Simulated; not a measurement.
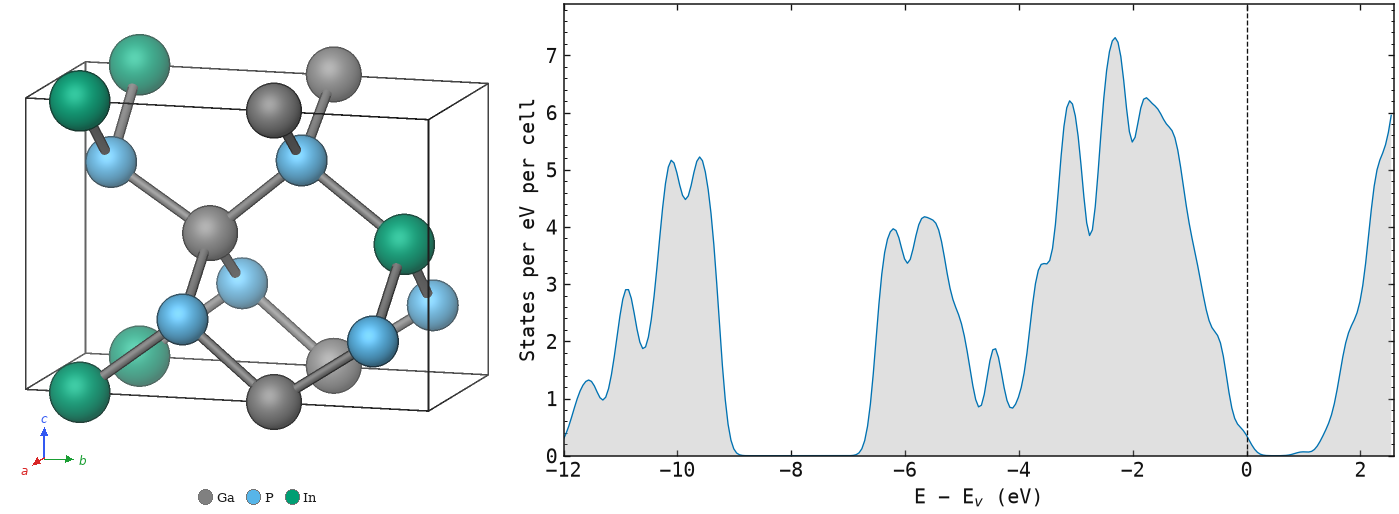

Density of states, beside the structure. Energies are counted from the top of the valence band. The curve is built from the levels of the k mesh with Gaussians 0.3 eV wide, which also blur the band edges.

Calculation on InGaP₂, space group Pmn2_1 (No. 31), 8 atoms in the cell.

DFT, PBE with spin-orbit coupling, plane waves, PAW, 6×4×4 k mesh, 420 eV cutoff.

Metal or insulator, going by the density of states?

There is a gap; over the k points computed it is 0.98 eV (direct among those points).

How wide is the upper valence band?

The upper group of valence states starts about 6.6 eV under the valence-band top, with a gap beneath it; it holds about 24 electrons a cell.

The run behind this (8 atoms in its input) needed 76 s of wall time on 4 threads of Arm Neoverse V1, with a peak memory of 2 GiB. The host was shared, and the program was a development build.
